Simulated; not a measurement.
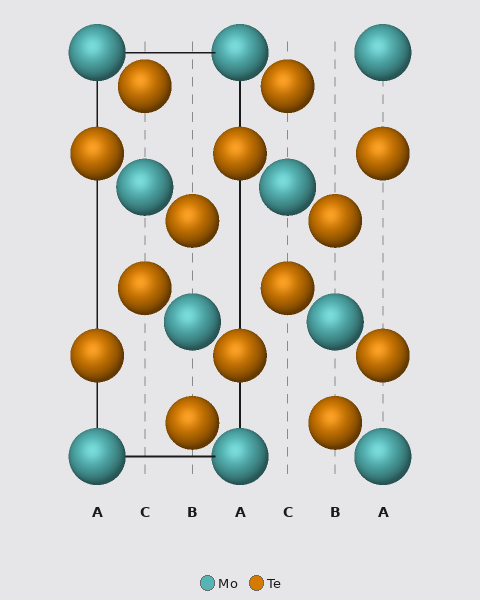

The picture looks along a close-packed row of the hexagonal mesh; [111] points upwards. The dashed lines mark the three columns A (0, 0), B (1/3, 2/3) and C (2/3, 1/3). The box is the hexagonal cell of the face-centred cubic lattice. The sequence starts with the first layer at or above the cell's origin.

Te₂Mo: the geometry relaxed with DFT, r2SCAN, plane waves, PAW; the starting structure was generated, so it need not be a known form of this composition.

Question: Read off the stacking sequence over one period.

Answer: Mo(A) – Te(B) – Te(A) – Mo(B) – Te(C) – Te(B) – Mo(C) – Te(A) – Te(C) (nine layers in 11.48 Å).

The r2SCAN relaxation behind this (3 atoms in its input) took 11 s of wall time on 2 threads of Arm Neoverse V1. The host was shared, and the program was a development build.
